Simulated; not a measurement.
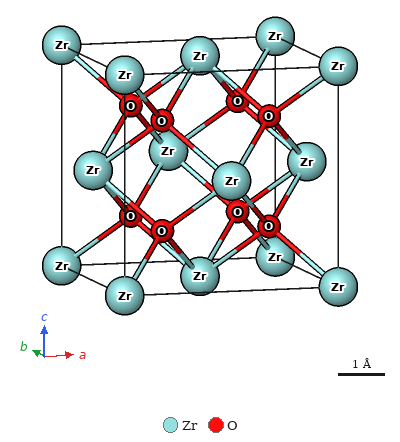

Fig. 1: The starting structure (ball-and-stick view of the cell 4 times as large as that of the calculation, set on its symmetry axes, seen slightly off an axis). An atom can appear more than once, as a periodic image. Near neighbours in the periodic cell (some may lie outside the picture): Zr has 8 O at 2.14 Å; O has 4 Zr at 2.14 Å.

## ZrO2: geometry relaxation (part 1 of 2)

- system: ZrO2 (Fm-3m, 3 atoms in the cell)
- method: DFT, PBE, PAW with the program's default frozen-core files, scalar-relativistic, no spin polarisation

The structure was built on a prototype by a generator; it need not be a known phase. It belongs to a series of runs on one base structure; here: cell relaxed at zero pressure.

Log
```
Engine: dft, aarch64-unknown-linux-gnu
Pseudopotentials: kind: paw
Pseudopotential: Zr, paw, valence charge 12, recommended cutoff 420 eV (normal), Zr.paw
Pseudopotential: O, paw, valence charge 6, recommended cutoff 420 eV (normal), O.paw
Functional definition: PBE
  parameter kappa = 0.804
  parameter beta = 0.06672455060314922
  exchange = pbe_x(kappa = kappa, mu = beta*pi^2/3)
  correlation = pbe_c(beta = beta)
Crystal: 3 atoms, lattice volume = 30.000 Å³
Basis set: ecut = 420 eV, 561 PW (Γ), exchange–correlation on 48×48×48 points (8 copies of the dense FFT grid, shifted against one another)
Bands: 16, of which v1, the nominal top of the filled ones, is band 12 counted from 1 (11 counted from 0)
Symmetry: 48 space group operations
Space group: Fm-3m (ITA 225), of the structure as read, at distance tolerance 3.1e-5 Å
k-points: 56 of 1331
Non-local potential: Zr, projectors of the file, l = 0: 3, l = 1: 2, l = 2: 2, l = 3: 2
Non-local potential: O, projectors of the file, l = 0: 2, l = 1: 2, l = 2: 1
PAW form: soft (Blöchl's): semilocal exchange-correlation on the pseudo side does not see the compensation charge
PAW one-centre angular grid: Zr, 590 points (default); XC on 64 Gauss nodes
PAW one-centre angular grid: O, 110 points (default); XC on 64 Gauss nodes
Initial density: superposition of atomic densities (neutral atoms: chi_scale 0, normalization atom), corrected by the library's trained network
Initial wavefunctions: pseudopotential atomic-orbital guess
Functional: x = pbe(κ = 0.804, μ = 0.2195149727645171), c = pbe(β = 0.06672455060314922)
SCF iter   1: F=—  HF=-5323.499162 eV  |F-HF|=—  |Δ(HF+E_count)|=         —  Δρ=2.36e-3  dr2=7.97e-4  ethr=1.77e-3  ⟨swp⟩=5.8  Hψ=4405  notcnv=0
preconditioner: auto → none  [insulator: Δε(μ)=3.676 eV  Ē_g=17.972 eV  σ=0.050 eV  W_gap=1.00  n_scr=14 (ndim 8)  ℏωp=31.8 eV  f_vac=0.016  D(μ)=0.00/eV (n_scr^D=0)  ε∞_Penn≈4.1]
SCF iter   2: F=—  HF=-5323.498930 eV  |F-HF|=—  |Δ(HF+E_count)|=   2.32e-4  Δρ=1.34e-3  dr2=2.76e-4  ethr=3.32e-6  ⟨swp⟩=2.0  Hψ=2016  notcnv=0
SCF iter   3: F=—  HF=-5323.498963 eV  |F-HF|=—  |Δ(HF+E_count)|=   3.29e-5  Δρ=6.82e-4  dr2=3.02e-5  ethr=1.15e-6  ⟨swp⟩=2.0  Hψ=1263  notcnv=0
SCF iter   4: F=—  HF=-5323.499010 eV  |F-HF|=—  |Δ(HF+E_count)|=   4.67e-5  Δρ=1.92e-4  dr2=2.16e-6  ethr=1.26e-7  ⟨swp⟩=2.4  Hψ=1504  notcnv=0
iter 5 did not close the SCF: its close was put off for the readings that it lacked (scf_convergence_deferred on its scf_iter line)
SCF iter   5: F=-5323.499018 eV  HF=-5323.499018 eV  |F-HF|=1.58e-7  |Δ(HF+E_count)|=   7.85e-6  Δρ=2.80e-5  dr2=5.43e-8  ethr=9.02e-9  ⟨swp⟩=2.0  Hψ=1547  notcnv=0
SCF iter   6: F=-5323.499018 eV  HF=-5323.499018 eV  |F-HF|=1.39e-10  |Δ(HF+E_count)|=   1.78e-7  Δρ=2.72e-6  dr2=1.03e-9  ethr=2.26e-10  ⟨swp⟩=6.0  Hψ=5385  notcnv=0
SCF 1 converged in 6 iterations: F = -5323.499018 eV  dr2 = 1.03e-9
  greatest PAW one-centre occupation: 0.995 electrons in one spin orbital (limit 2), on the Zr atom at site 0 (counted from 0), in its partial waves of l = 0
relax step   1: F+E_penalty+E_count = -5323.49901784 eV  Δ(F+E_penalty+E_count) = +0.000e0 eV  max|allowed force component| = 3.469e-18 eV/Å  Δτ_max = 0.0000 Å  P = +32.589 GPa  Ω = 30.000 Å³  (6 SCF iters, dr2 threshold 1.00e-7 eV, accepted)
Crystal: 3 atoms, lattice volume = 33.494 Å³
Basis set: ecut = 420 eV, 645 PW (Γ), exchange–correlation on 48×48×48 points (8 copies of the dense FFT grid, shifted against one another)
Initial density: handed on by an earlier stage of this run
Initial wavefunctions: those handed on with the density
iter 1 solved again at ethr=4.59e-4 eV; its pass at ethr=3.10e-3 eV (dr2=1.10e-1 eV) is discarded
SCF iter   1: F=—  HF=-5323.815765 eV  |F-HF|=—  |Δ(HF+E_count)|=         —  Δρ=2.01e-2  dr2=1.11e-1  ethr=4.59e-4  ⟨swp⟩=1.0  Hψ=6005  notcnv=0
preconditioner: auto → none  [insulator: Δε(μ)=3.167 eV  Ē_g=17.074 eV  σ=0.050 eV  W_gap=1.00  n_scr=14 (ndim 8)  ℏωp=30.1 eV  f_vac=0.044  D(μ)=0.00/eV (n_scr^D=0)  ε∞_Penn≈4.1]
SCF iter   2: F=—  HF=-5323.801156 eV  |F-HF|=—  |Δ(HF+E_count)|=   1.46e-2  Δρ=1.22e-2  dr2=4.51e-2  ethr=4.59e-4  ⟨swp⟩=2.0  Hψ=1575  notcnv=0
SCF iter   3: F=—  HF=-5323.790555 eV  |F-HF|=—  |Δ(HF+E_count)|=   1.06e-2  Δρ=2.92e-3  dr2=2.89e-3  ethr=1.88e-4  ⟨swp⟩=2.0  Hψ=1467  notcnv=0
SCF iter   4: F=—  HF=-5323.790888 eV  |F-HF|=—  |Δ(HF+E_count)|=   3.33e-4  Δρ=8.20e-4  dr2=1.77e-4  ethr=1.21e-5  ⟨swp⟩=2.0  Hψ=1290  notcnv=0
SCF iter   5: F=—  HF=-5323.790917 eV  |F-HF|=—  |Δ(HF+E_count)|=   2.91e-5  Δρ=8.55e-5  dr2=1.65e-6  ethr=7.37e-7  ⟨swp⟩=2.2  Hψ=1297  notcnv=0
SCF iter   6: F=-5323.790920 eV  HF=-5323.790920 eV  |F-HF|=1.94e-8  |Δ(HF+E_count)|=   3.07e-6  Δρ=8.98e-6  dr2=1.23e-8  ethr=1.25e-9  ⟨swp⟩=8.8  Hψ=5502  notcnv=0
SCF 2 converged in 6 iterations: F = -5323.790920 eV  dr2 = 1.23e-8
relax step   2: F+E_penalty+E_count = -5323.79092041 eV  Δ(F+E_penalty+E_count) = -2.919e-1 eV  max|allowed force component| = 3.662e-18 eV/Å  Δτ_max = 0.0000 Å  P = -1.481 GPa  Ω = 33.494 Å³  energy of the carried Pulay correction = -1.616e-2 eV  (6 SCF iters, dr2 threshold 3.00e-7 eV, accepted)
Crystal: 3 atoms, lattice volume = 33.326 Å³
iter 1 solved again at ethr=9.40e-7 eV; its pass at ethr=3.10e-3 eV (dr2=2.26e-4 eV) is discarded
SCF iter   1: F=—  HF=-5323.792701 eV  |F-HF|=—  |Δ(HF+E_count)|=         —  Δρ=8.35e-4  dr2=1.89e-4  ethr=9.40e-7  ⟨swp⟩=2.2  Hψ=5383  notcnv=0
preconditioner: auto → none  [insulator: Δε(μ)=3.371 eV  Ē_g=17.175 eV  σ=0.050 eV  W_gap=1.00  n_scr=14 (ndim 8)  ℏωp=30.2 eV  f_vac=0.027  D(μ)=0.00/eV (n_scr^D=0)  ε∞_Penn≈4.1]
SCF iter   2: F=—  HF=-5323.792563 eV  |F-HF|=—  |Δ(HF+E_count)|=   1.38e-4  Δρ=5.13e-4  dr2=7.89e-5  ethr=7.88e-7  ⟨swp⟩=2.0  Hψ=1344  notcnv=0
SCF iter   3: F=—  HF=-5323.792545 eV  |F-HF|=—  |Δ(HF+E_count)|=   1.83e-5  Δρ=1.26e-4  dr2=5.12e-6  ethr=3.29e-7  ⟨swp⟩=2.0  Hψ=1242  notcnv=0
SCF iter   4: F=—  HF=-5323.792545 eV  |F-HF|=—  |Δ(HF+E_count)|=   3.05e-7  Δρ=3.57e-5  dr2=3.22e-7  ethr=2.13e-8  ⟨swp⟩=2.0  Hψ=1245  notcnv=0
SCF iter   5: F=-5323.792545 eV  HF=-5323.792545 eV  |F-HF|=4.18e-9  |Δ(HF+E_count)|=   2.19e-7  Δρ=4.07e-6  dr2=3.42e-9  ethr=1.25e-9  ⟨swp⟩=7.9  Hψ=4987  notcnv=0
SCF 3 converged in 5 iterations: F = -5323.792545 eV  dr2 = 3.42e-9
relax step   3: F+E_penalty+E_count = -5323.79254518 eV  Δ(F+E_penalty+E_count) = -1.625e-3 eV  max|allowed force component| = 6.698e-18 eV/Å  Δτ_max = 0.0000 Å  P = -0.196 GPa  Ω = 33.326 Å³  energy of the carried Pulay correction = -1.542e-2 eV  (5 SCF iters, dr2 threshold 3.00e-7 eV, accepted)
Crystal: 3 atoms, lattice volume = 33.300 Å³
iter 1 solved again at ethr=2.34e-8 eV; its pass at ethr=3.10e-3 eV (dr2=5.62e-6 eV) is discarded
SCF iter   1: F=—  HF=-5323.792785 eV  |F-HF|=—  |Δ(HF+E_count)|=         —  Δρ=1.30e-4  dr2=4.68e-6  ethr=2.34e-8  ⟨swp⟩=2.1  Hψ=5279  notcnv=0
preconditioner: auto → none  [insulator: Δε(μ)=3.367 eV  Ē_g=17.179 eV  σ=0.050 eV  W_gap=1.00  n_scr=14 (ndim 8)  ℏωp=30.2 eV  f_vac=0.027  D(μ)=0.00/eV (n_scr^D=0)  ε∞_Penn≈4.1]
SCF iter   2: F=—  HF=-5323.792674 eV  |F-HF|=—  |Δ(HF+E_count)|=   1.11e-4  Δρ=8.49e-5  dr2=2.17e-6  ethr=1.95e-8  ⟨swp⟩=2.0  Hψ=1344  notcnv=0
SCF iter   3: F=—  HF=-5323.792673 eV  |F-HF|=—  |Δ(HF+E_count)|=   4.97e-7  Δρ=1.96e-5  dr2=1.29e-7  ethr=9.03e-9  ⟨swp⟩=2.0  Hψ=1237  notcnv=0
SCF iter   4: F=-5323.792673 eV  HF=-5323.792673 eV  |F-HF|=4.99e-9  |Δ(HF+E_count)|=   2.20e-8  Δρ=5.70e-6  dr2=8.93e-9  ethr=4.01e-10  ⟨swp⟩=7.0  Hψ=4810  notcnv=0
SCF 4 converged in 4 iterations: F = -5323.792673 eV  dr2 = 8.93e-9
relax step   4: F+E_penalty+E_count = -5323.79267347 eV  Δ(F+E_penalty+E_count) = -1.283e-4 eV  max|allowed force component| = 8.770e-18 eV/Å  Δτ_max = 0.0000 Å  P = +0.001 GPa  Ω = 33.300 Å³  energy of the carried Pulay correction = -1.531e-2 eV  (4 SCF iters, dr2 threshold 9.64e-8 eV, accepted)
Basis set: ecut = 420 eV, 645 PW (Γ), exchange–correlation on 50×50×50 points (8 copies of the dense FFT grid, shifted against one another)
Initial wavefunctions: pseudopotential atomic-orbital guess (no wavefunctions were taken with the density)
iter 1 solved again at ethr=4.05e-7 eV; its pass at ethr=3.10e-3 eV (dr2=9.72e-5 eV) is discarded
SCF iter   1: F=—  HF=-5323.819392 eV  |F-HF|=—  |Δ(HF+E_count)|=         —  Δρ=1.32e-3  dr2=9.49e-5  ethr=4.05e-7  ⟨swp⟩=3.0  Hψ=6352  notcnv=0
preconditioner: auto → none  [insulator: Δε(μ)=3.367 eV  Ē_g=17.179 eV  σ=0.050 eV  W_gap=1.00  n_scr=14 (ndim 8)  ℏωp=30.2 eV  f_vac=0.025  D(μ)=0.00/eV (n_scr^D=0)  ε∞_Penn≈4.1]
SCF iter   2: F=—  HF=-5323.819635 eV  |F-HF|=—  |Δ(HF+E_count)|=   2.43e-4  Δρ=6.35e-4  dr2=4.95e-5  ethr=3.95e-7  ⟨swp⟩=2.0  Hψ=1344  notcnv=0
SCF iter   3: F=—  HF=-5323.819668 eV  |F-HF|=—  |Δ(HF+E_count)|=   3.34e-5  Δρ=3.77e-4  dr2=1.54e-5  ethr=2.06e-7  ⟨swp⟩=2.0  Hψ=1264  notcnv=0
SCF iter   4: F=—  HF=-5323.819679 eV  |F-HF|=—  |Δ(HF+E_count)|=   1.13e-5  Δρ=4.24e-5  dr2=1.52e-7  ethr=6.40e-8  ⟨swp⟩=2.0  Hψ=1327  notcnv=0
SCF iter   5: F=—  HF=-5323.819680 eV  |F-HF|=—  |Δ(HF+E_count)|=   3.68e-7  Δρ=7.60e-6  dr2=5.35e-9  ethr=6.33e-10  ⟨swp⟩=2.8  Hψ=1653  notcnv=0
SCF iter   6: F=-5323.819680 eV  HF=-5323.819680 eV  |F-HF|=9.09e-12  |Δ(HF+E_count)|=   8.57e-9  Δρ=3.47e-7  dr2=2.40e-11  ethr=1.00e-12  ⟨swp⟩=4.5  Hψ=4803  notcnv=0
SCF 5 converged in 6 iterations: F = -5323.819680 eV  dr2 = 2.40e-11
relax step   5: F+E_penalty+E_count = -5323.81967973 eV  Δ(F+E_penalty+E_count) = -2.701e-2 eV  max|allowed force component| = 6.168e-18 eV/Å  Δτ_max = 0.0000 Å  P = +1.239 GPa  Ω = 33.300 Å³  stress off target by 1.24e0 GPa  SCF on the basis re-selected at this cell (its energy is not comparable with the rows above)  (6 SCF iters)
basis re-selected at this cell: Δ(F+E_penalty+E_count) = -2.701e-2 eV, ΔP = +1.238 GPa vs the last step (what re-selecting the basis moved, of the pressure what is left beyond the Pulay correction that the steps carried, after the strain that the cell walked since its last selection, with what the two solves' SCF thresholds leave and, on support functions, any second-order correction that the steps lacked; it is no measure of the basis error at this ecutwfc). The dense FFT grid was sized anew with the basis: this SCF ran on 25×25×25 points, the steps before it on 24×24×24, so part of this shift can come from that change (see relax.cell in the input reference). This SCF's stress stands 1.24e0 GPa from its target on what of the cell is left free (relax.cell.stress_tol is 5.00e-2 GPa) and its largest allowed force component is 6.17e-18 eV/Å (relax.f_tol is 5.00e-3 eV/Å): not within both, so this SCF does not close the relaxation
Crystal: 3 atoms, lattice volume = 33.461 Å³
iter 1 solved again at ethr=8.74e-7 eV; its pass at ethr=3.10e-3 eV (dr2=2.10e-4 eV) is discarded
SCF iter   1: F=—  HF=-5323.819570 eV  |F-HF|=—  |Δ(HF+E_count)|=         —  Δρ=7.76e-4  dr2=1.68e-4  ethr=8.74e-7  ⟨swp⟩=2.2  Hψ=5462  notcnv=0
preconditioner: auto → none  [insulator: Δε(μ)=3.343 eV  Ē_g=17.141 eV  σ=0.050 eV  W_gap=1.00  n_scr=14 (ndim 8)  ℏωp=30.1 eV  f_vac=0.027  D(μ)=0.00/eV (n_scr^D=0)  ε∞_Penn≈4.1]
SCF iter   2: F=—  HF=-5323.819656 eV  |F-HF|=—  |Δ(HF+E_count)|=   8.59e-5  Δρ=4.82e-4  dr2=6.96e-5  ethr=6.99e-7  ⟨swp⟩=2.0  Hψ=1344  notcnv=0
SCF iter   3: F=—  HF=-5323.819640 eV  |F-HF|=—  |Δ(HF+E_count)|=   1.61e-5  Δρ=1.19e-4  dr2=4.81e-6  ethr=2.90e-7  ⟨swp⟩=2.0  Hψ=1240  notcnv=0
SCF iter   4: F=—  HF=-5323.819640 eV  |F-HF|=—  |Δ(HF+E_count)|=   3.32e-7  Δρ=3.36e-5  dr2=3.10e-7  ethr=2.00e-8  ⟨swp⟩=2.1  Hψ=1247  notcnv=0
SCF iter   5: F=-5323.819641 eV  HF=-5323.819641 eV  |F-HF|=4.51e-9  |Δ(HF+E_count)|=   2.12e-7  Δρ=3.99e-6  dr2=3.34e-9  ethr=1.25e-9  ⟨swp⟩=7.9  Hψ=5017  notcnv=0
SCF 6 converged in 5 iterations: F = -5323.819641 eV  dr2 = 3.34e-9
relax step   6: F+E_penalty+E_count = -5323.81964065 eV  Δ(F+E_penalty+E_count) = +3.908e-5 eV  max|allowed force component| = 3.469e-18 eV/Å  Δτ_max = 0.0000 Å  P = +0.074 GPa  Ω = 33.461 Å³  energy of the carried Pulay correction = -6.958e-4 eV  (5 SCF iters, dr2 threshold 3.00e-7 eV, accepted)
Crystal: 3 atoms, lattice volume = 33.471 Å³
iter 1 solved again at ethr=3.86e-9 eV; its pass at ethr=3.10e-3 eV (dr2=9.26e-7 eV) is discarded
SCF iter   1: F=—  HF=-5323.819489 eV  |F-HF|=—  |Δ(HF+E_count)|=         —  Δρ=5.06e-5  dr2=7.49e-7  ethr=3.86e-9  ⟨swp⟩=2.0  Hψ=5278  notcnv=0
preconditioner: auto → none  [insulator: Δε(μ)=3.349 eV  Ē_g=17.141 eV  σ=0.050 eV  W_gap=1.00  n_scr=14 (ndim 8)  ℏωp=30.1 eV  f_vac=0.025  D(μ)=0.00/eV (n_scr^D=0)  ε∞_Penn≈4.1]
SCF iter   2: F=—  HF=-5323.819599 eV  |F-HF|=—  |Δ(HF+E_count)|=   1.10e-4  Δρ=3.70e-5  dr2=4.05e-7  ethr=3.12e-9  ⟨swp⟩=2.0  Hψ=1512  notcnv=0
SCF iter   3: F=—  HF=-5323.819599 eV  |F-HF|=—  |Δ(HF+E_count)|=   9.24e-8  Δρ=7.98e-6  dr2=2.28e-8  ethr=1.69e-9  ⟨swp⟩=2.0  Hψ=1228  notcnv=0
SCF iter   4: F=-5323.819599 eV  HF=-5323.819599 eV  |F-HF|=6.24e-10  |Δ(HF+E_count)|=   7.49e-9  Δρ=2.32e-6  dr2=1.74e-9  ethr=5.72e-11  ⟨swp⟩=7.0  Hψ=4646  notcnv=0
SCF 7 converged in 4 iterations: F = -5323.819599 eV  dr2 = 1.74e-9
relax step   7: F+E_penalty+E_count = -5323.81959894 eV  Δ(F+E_penalty+E_count) = +4.171e-5 eV  max|allowed force component| = 5.011e-18 eV/Å  Δτ_max = 0.0000 Å  P = +0.003 GPa  Ω = 33.471 Å³  energy of the carried Pulay correction = -7.400e-4 eV  (4 SCF iters, dr2 threshold 1.37e-8 eV, accepted)
iter 1 solved again at ethr=3.86e-8 eV; its pass at ethr=3.10e-3 eV (dr2=9.26e-6 eV) is discarded
SCF iter   1: F=—  HF=-5323.820069 eV  |F-HF|=—  |Δ(HF+E_count)|=         —  Δρ=1.37e-4  dr2=1.87e-7  ethr=3.86e-8  ⟨swp⟩=3.4  Hψ=6934  notcnv=0
SCF iter   2: F=—  HF=-5323.820232 eV  |F-HF|=—  |Δ(HF+E_count)|=   1.62e-4  Δρ=6.79e-5  dr2=4.45e-8  ethr=7.81e-10  ⟨swp⟩=2.0  Hψ=1568  notcnv=0
SCF iter   3: F=—  HF=-5323.820249 eV  |F-HF|=—  |Δ(HF+E_count)|=   1.67e-5  Δρ=7.60e-6  dr2=5.27e-9  ethr=1.85e-10  ⟨swp⟩=2.4  Hψ=1265  notcnv=0
SCF iter   4: F=—  HF=-5323.820249 eV  |F-HF|=—  |Δ(HF+E_count)|=   1.33e-7  Δρ=2.94e-6  dr2=2.43e-9  ethr=2.20e-11  ⟨swp⟩=2.0  Hψ=1344  notcnv=0
SCF iter   5: F=—  HF=-5323.820249 eV  |F-HF|=—  |Δ(HF+E_count)|=  8.05e-10  Δρ=1.03e-6  dr2=2.66e-10  ethr=1.01e-11  ⟨swp⟩=2.3  Hψ=1141  notcnv=0
SCF iter   6: F=-5323.820249 eV  HF=-5323.820249 eV  |F-HF|=4.55e-12  |Δ(HF+E_count)|=  1.91e-10  Δρ=1.60e-7  dr2=6.03e-12  ethr=1.00e-12  ⟨swp⟩=4.2  Hψ=4259  notcnv=0
SCF 8 converged in 6 iterations: F = -5323.820249 eV  dr2 = 6.03e-12
relax step   8: F+E_penalty+E_count = -5323.82024867 eV  Δ(F+E_penalty+E_count) = -6.497e-4 eV  max|allowed force component| = 6.168e-18 eV/Å  Δτ_max = 0.0000 Å  P = +0.015 GPa  Ω = 33.471 Å³  stress off target by 1.50e-2 GPa  SCF on the basis re-selected at this cell (its energy is not comparable with the rows above)  (6 SCF iters)
```

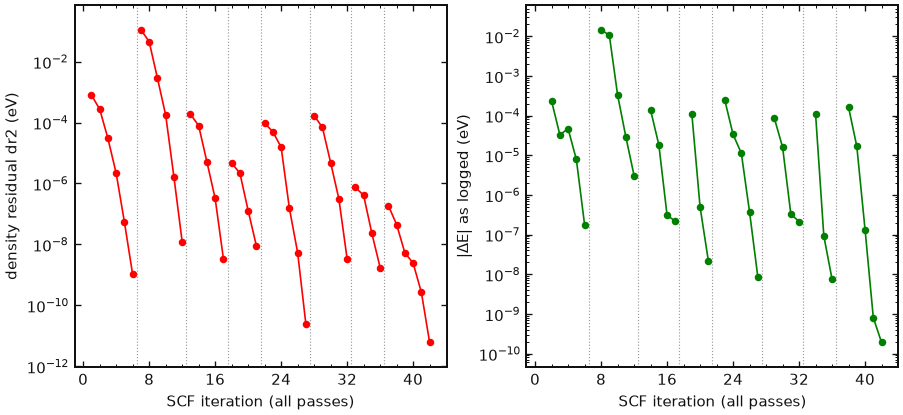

Fig. 2: Convergence of the self-consistent field: density residual dr2 and size of the energy change against the SCF iteration. The dotted lines part the SCF passes of the relaxation: geometry steps, rejected trials and re-solves on a re-selected basis. The 8 passes take 4 to 6 iterations each, 42 in all.

Time and hardware: the run behind this (3 atoms in its input) took 6 s (wall time) on 2 threads of Arm Neoverse V2, with a peak memory of 0.33 GiB. Launch command: `dft run input.yaml --threads 2 --pin off --max-ram 5120MiB --backend cpu --events-out ev --progress --plain --runs-dir out`. The host was shared, and the program was a development build.
